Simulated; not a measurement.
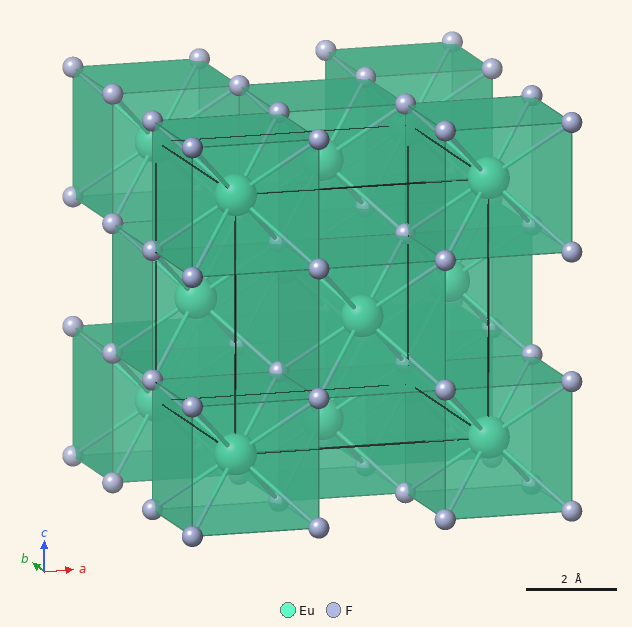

The crystal in a polyhedral representation, seen slightly off an axis. The wireframe shows the conventional unit cell. Some neighbours outside the box are added. Cell: a = 5.95 Å, b = 5.95 Å, c = 5.95 Å, α = 90.00°, β = 90.00°, γ = 90.00°.

Origin: a generated cell, made by putting these elements into a known structure type (the compound may or may not exist in this form); unrelaxed. A calculation with the program used it as input.

Characterise what is shown.

Answer. It has the composition EuF2. Space group Fm-3m (No. 225), lattice face-centred cubic. In terms of structure types, this is fluorite (CaF₂ type). Counting shared atoms by their share gives 4 Eu, 8 F, or 12 atoms. The polyhedra are EuF8 cubes; they share edges. Eu is linked to eight F in a cubic arrangement at about 2.6 Å. About every F there are four Eu in a tetrahedral arrangement at about 2.6 Å.

The calculation: DFT, PAW plane waves, PBE+U, with cutoff 420 eV, k-points about 0.26 Å⁻¹ apart, Gaussian smearing of 0.024 eV, U_eff = 4.95 eV on Eu f, collinear spins.

Which atoms carry magnetic moments in this run, and how do they order?

Answer. The state reached is ferromagnetic. Sizes: Eu 6.8 μB; net moment 14.0 μB in the run's cell of 6 atoms.

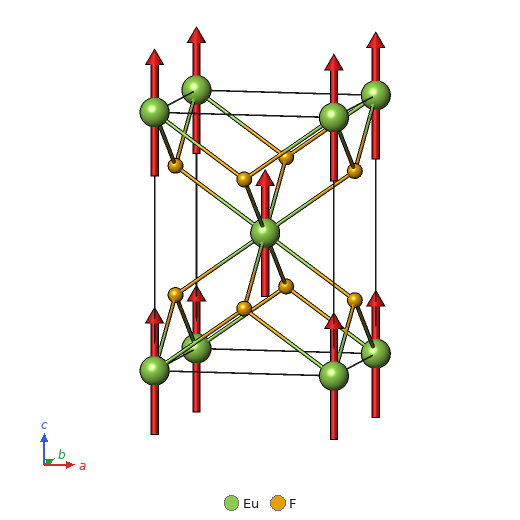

Site moments above 0.25 μB as arrows, small induced ones on non-metal atoms left out (red along the largest or up, blue against, purple across). The run's cell of 6 atoms is drawn, so axes and origin can differ from the first picture.

What is the electronic character?

Answer. A semiconductor at this level, with a gap of 2.06 eV on the k-mesh.

What does a Bader analysis give?

Answer. Eu +1.68 e; F -0.84 e.

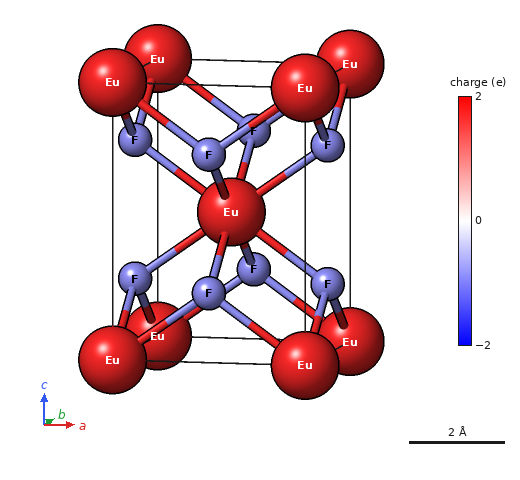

The atoms coloured by those charges. The run's cell of 6 atoms is drawn, so axes and origin can differ from the first picture.

Does the calculation find this structure at rest?

Answer. No. All forces vanish to within 0.01 eV/Å. The pressure is -1.4 GPa, so the cell would contract.

Cost: the run behind this (6 atoms in its input) took 60 s on one thread (processor not recorded). The program was a development build.
